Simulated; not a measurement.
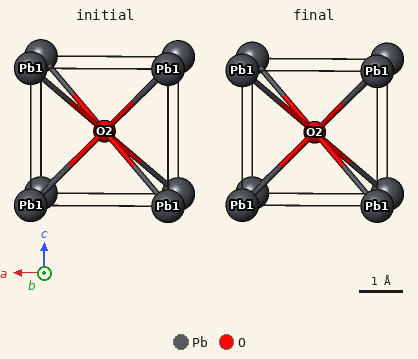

The structure of crystalline PbO (built on the CsCl type) before (left) and after (right) a relaxation, at one scale.

Style: ball-and-stick. Shown: the cell of the calculation, from a free direction.

Computed with DFT, PBEsol, plane waves, PAW.

The input:
```yaml
crystal:
  lattice:
    - [3.2148279984, 0.0, 0.0]
    - [0.0, 3.2148279984, 0.0]
    - [0.0, 0.0, 3.2148279984]
  atoms:
    - { symbol: Pb, position: [0.0, 0.0, 0.0] }
    - { symbol: O, position: [0.5, 0.5, 0.5] }
kpoints:
  mp_grid: { grid: [8, 8, 8] }
hamiltonian:
  xc: pbesol
scf:
  occupations: { method: fermi_dirac, width: 0.02 }
relax:
  f_tol: 0.005
  cell: {}
```

Command:
```bash
dft run input.yaml --threads 2 --pin off --max-ram 2211MiB --backend cpu --events-out ev --progress --plain --runs-dir out
```

Question: Describe what moved and what it gained.

Answer: The atoms keep their places relative to the cell (all moves are under 0.005 Å). The drawn cell changes as follows: a = b = c 3.215 → 3.159 Å (−1.7 %); the volume changes by −5.1 %. Near-neighbour distances that change, for instance: Pb1–O2 2.784 → 2.736 Å. The space group stays Pm-3m (No. 221). The energy falls by 28.4 meV per cell of the calculation in 4 accepted moves (7 points after the start). All forces vanish by symmetry, so only the cell relaxes. Pressure: −5.04 GPa at the start and −0.01 GPa at the end. The line search rejected the trial step at point 1 of the run, counted from 0. The SCF was repeated twice at an unchanged geometry on a basis and grid sized afresh for the cell, which shifted the energy by 3.3 meV per cell of the calculation at most.

Timing: the PBEsol relaxation behind this (2 atoms in its input) took 7.4 s on 2 threads of Arm Neoverse N1, with a peak memory of 0.3 GiB. The host was shared, and the program was a development build.
